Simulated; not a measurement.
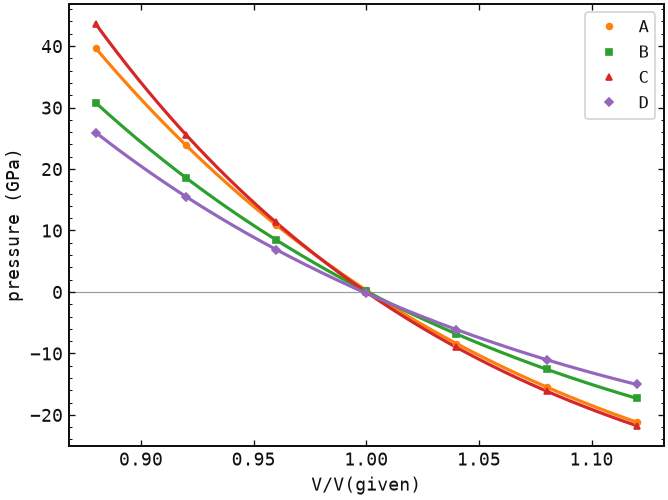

Plotted: pressure against V/V(given), with one curve for each element, for Co, Mo, Nb and Ta (all in space group Fm-3m (No. 225)). The labels are replaced by letters.

Computed with an electronic-structure code: plane-wave DFT, scalar-relativistic PAW made under PBE with cores redone for the functional, no dispersion; the given relaxed cell is scaled uniformly, energy at zero smearing counts from the unscaled cell, pressure at the given Fermi-Dirac smearing is positive in compression. Level: PBE, no spin polarisation.

- wave cutoff: 420 eV
- smearing width: 0.1 eV

Question: Which letter stands for which compound?

Answer: A: Mo; B: Ta; C: Co; D: Nb.

Caveats: held non-magnetic: a magnetic state may lie lower (Co).

Run times: 28 timed runs behind this (PBE equation of state) took 1.6 to 3.5 s of wall time each (median 2.3 s), on one thread of Intel Xeon Platinum 8259CL (Skylake/Cascade Lake). The hosts were shared, so the times are rough. The program was a development build.
